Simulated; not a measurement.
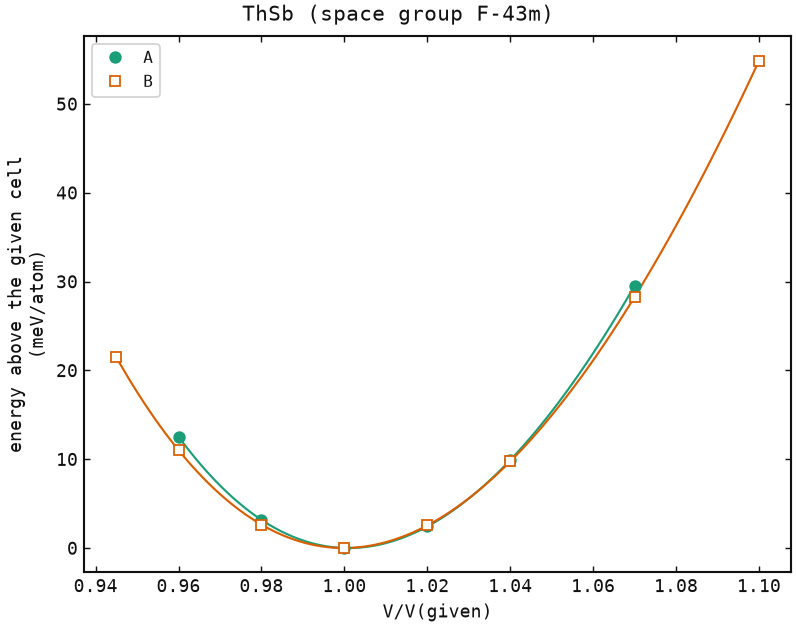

The picture above shows the energy above the given cell against V/V(given), with one curve for each functional, for ThSb (space group F-43m). The labels are replaced by letters. In alphabetical order the cases are: PBE; r2SCAN.

Method: plane-wave density functional theory, PAW datasets, Gaussian smearing 0.05 eV: equation of state, the given cell scaled in volume with shape and atoms relaxed at each volume; third-order Birch-Murnaghan fit. All runs: no spin polarisation.

- PAW set: soft_2
- k mesh: 8×8×8
- symmetry use: detected

Q: Which letter stands for which functional?

A: A: r2SCAN; B: PBE.

Cost: 13 of the runs behind this (inputs of 2 atoms) took 2.9 to 28 s of wall time each (median 4.2 s), on 2 threads of Arm Neoverse V1 or Arm Neoverse V2. The hosts were shared, and the program was a development build.
